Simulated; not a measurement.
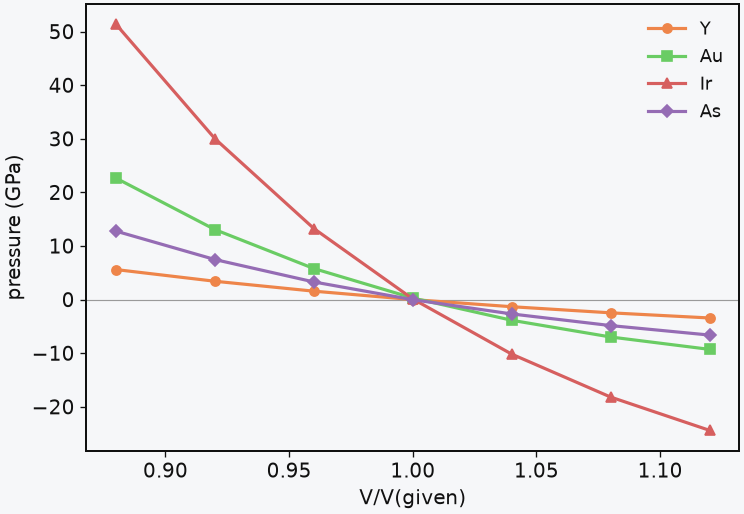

The plot gives the computed pressure against V/V(given), with one curve for each element, for As, Au, Ir and Y (all in space group Im-3m (No. 229)).

Method: plane-wave DFT, scalar-relativistic PAW made under PBE with cores redone for the functional, no dispersion; the given relaxed cell is scaled uniformly, energy at zero smearing counts from the unscaled cell, pressure at the given Fermi-Dirac smearing is positive in compression. Level: RPBE, no spin polarisation.

- wave cutoff: 420 eV
- smearing width: 0.1 eV

Settings that differ: Y: k mesh 12×12×12; Au: k mesh 15×15×15; Ir: k mesh 16×16×16; As: k mesh 15×15×15; V(given) differs: Y 34.45 Å³/atom, Au 18.56 Å³/atom, Ir 15.26 Å³/atom, As 19.43 Å³/atom.

Order the curves by fitted bulk modulus, smallest first.

Answer. Y 36, As 74, Au 117, Ir 291 GPa.

For Y: what does the pressure do across the range?

Answer. It falls from 5.59 GPa at V/V(given) 0.88 to −3.44 GPa at 1.12, and changes sign near 1.00.

For Au: read off the course of the pressure.

Answer. It falls from 22.65 GPa at V/V(given) 0.88 to −9.30 GPa at 1.12, and changes sign near 1.00.

For Ir: how does the pressure vary with V/V(given)?

Answer. It falls from 51.35 GPa at V/V(given) 0.88 to −24.41 GPa at 1.12, and changes sign near 1.00.

For As: how does the pressure vary with V/V(given)?

Answer. It falls from 12.76 GPa at V/V(given) 0.88 to −6.63 GPa at 1.12, and changes sign near 1.00.

Time and hardware: 28 timed runs behind this (RPBE equation of state) needed 0.67 to 1.9 s of wall time each (median 0.96 s), on 2 threads of Intel Xeon Platinum 8488C (Sapphire Rapids), where recorded. Some hosts were shared, so the times are rough. The program was a development build.
